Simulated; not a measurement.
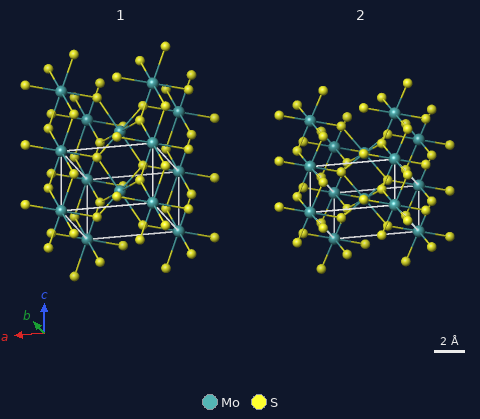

Two geometries of solid MoS$_{2}$ (built on the rutile type), drawn at one scale. One is the start of a relaxation, the other its converged end. Style: ball-and-stick. Shown: the cell of the calculation, repeated 1 × 1 × 2 with one cell outlined, from a free direction.

Theory: DFT, PBE, plane waves, PAW. (plane-wave cutoff 420 eV; k-point mesh 4 × 4 × 6; occupations fermi dirac; smearing width 0.02 eV; no spin polarisation; cell and atoms relaxed; force threshold 0.005 eV/Å)

### Which geometry has the lower energy?

Structure 2 is the relaxed one. The largest moves relative to the cell, 0.16 Å, are those of S atoms. Mo stays in place. Cell: a = b 6.363 → 5.875 Å (−7.7 %), c 4.200 → 3.225 Å (−23.2 %). Volume −34.5 %. Some distances before and after: Mo–S 2.745 → 2.377 Å, Mo–S 2.736 → 2.400 Å. Bond angles that change, for instance: S–Mo–S 100.2° → 84.4°, Mo–S–Mo 100.2° → 84.4°, S–Mo–S 79.8° → 95.6°. The space group stays P4_2/mnm (No. 136). Over 7 accepted moves (8 points after the start) the energy falls by 979 meV per atom. The largest force component goes from 0.34 to 0.0023 eV/Å. The pressure goes from −20.04 to 0.00 GPa. At 1 point the geometry stayed and the basis and grid were re-selected for the new cell (energy shift of 0.5 meV per atom at most each time).

Cost: the PBE relaxation behind this (6 atoms in its input) needed 23 s of wall time on 2 threads (processor not recorded). Launch command: `dft run input.yaml --threads 2 --pin off --max-ram 18432MiB --backend cpu --events-out ev --progress --plain --runs-dir out`. The program was a development build.
